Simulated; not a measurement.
InP (space group F-43m, No. 216): the end point of a relaxation with DFT, PBEsol, plane waves, PAW; the starting structure was generated, so it need not be a known form of this composition.

Space group F-43m (No. 216). a = 5.880 Å, b = 5.880 Å, c = 5.880 Å, α = 90.00°, β = 90.00°, γ = 90.00°
```
atom  site  symmetry       x       y       z
  In    4a      -43m  0.0000  0.0000  0.0000
   P    4d      -43m  0.2500  0.2500  0.7500
```

Bonds are taken as In–P below 2.9 Å. The graph is simplified in the usual way: terminal and isolated atoms are pruned, two-connected atoms become edges.

Derive the underlying net.

The result is a uninodal 4-connected, three-periodic net: In and P are 4-connected nodes. It is the dia net, known from diamond, zinc blende and cristobalite. It is a single net, without interpenetration.

```json
{"node": "In and P", "links": "4", "point symbol": "6^6", "coordination sequence": "4 12 24 42 64 92 124 162"}
```

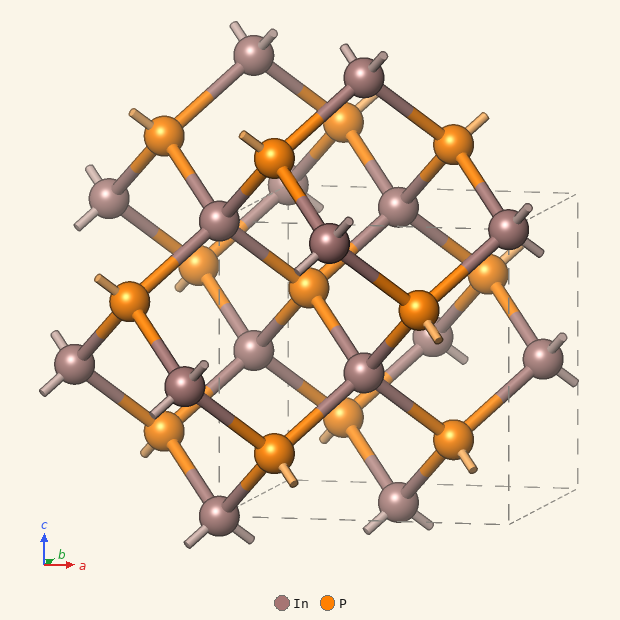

Nodes are coloured by element. Edges to nodes outside the piece are drawn as stubs.

Timing: the PBEsol relaxation behind this (2 atoms in its input) took 1.7 s on 4 threads of Arm Neoverse V1, with a peak memory of 0.32 GiB. The command was `dft run input.yaml --threads 4 --pin off --max-ram 7372MiB --backend cpu --events-out ev --progress --plain --runs-dir out`. The host was shared, and the program was a development build.
